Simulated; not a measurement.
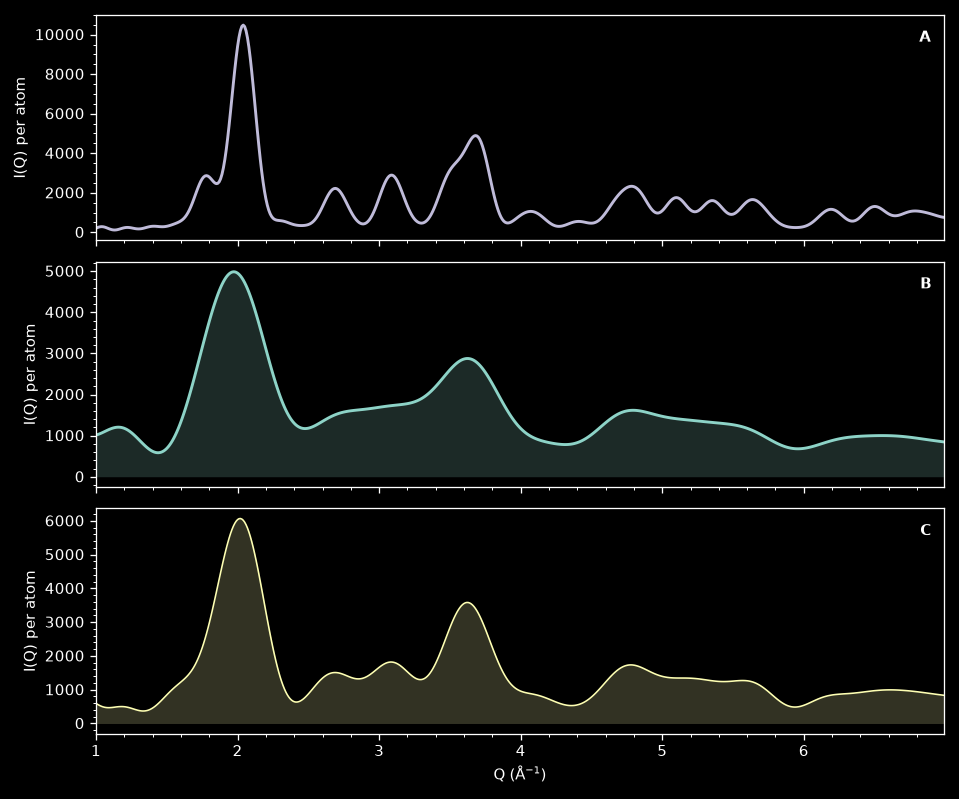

X-ray scattering of spheres cut from the crystal structure of Ac2O3 (P-3m1, a = 4.065 Å, b = 4.065 Å, c = 6.226 Å, α = 90.00°, β = 90.00°, γ = 120.00°), calculated atom by atom with the Debye equation (B = 0.5 Å², no relaxation of the surface). Structure used: coordinates from a relaxation at fixed volume with the program, DFT PBEsol, scalar-relativistic, plane waves, PAW.

Q: The spheres are 14, 20 and 36 Å across. Which curve is which?

A: curve A: 36 Å (1367 atoms); curve B: 14 Å (80 atoms); curve C: 20 Å (235 atoms). Peak widths go roughly as 2π/D, so the largest sphere has the sharpest peaks.

Q: Index the main peaks of the largest sphere.

A: Q ≈ 2.04 Å⁻¹: 002 + 101/011; Q ≈ 2.69 Å⁻¹: 102/012; Q ≈ 3.09 Å⁻¹: 110; Q ≈ 3.68 Å⁻¹: 112 + 201/021; Q ≈ 4.07 Å⁻¹: 004 + 202/022; Q ≈ 4.78 Å⁻¹: 203/023 + 211/121.

Cost: a run of the PBEsol fixed-volume relaxation behind this (5 atoms in its input) took 6 s of wall time on 4 threads of Arm Neoverse V2, with a peak memory of 0.71 GiB. The host was shared, and the program was a development build.
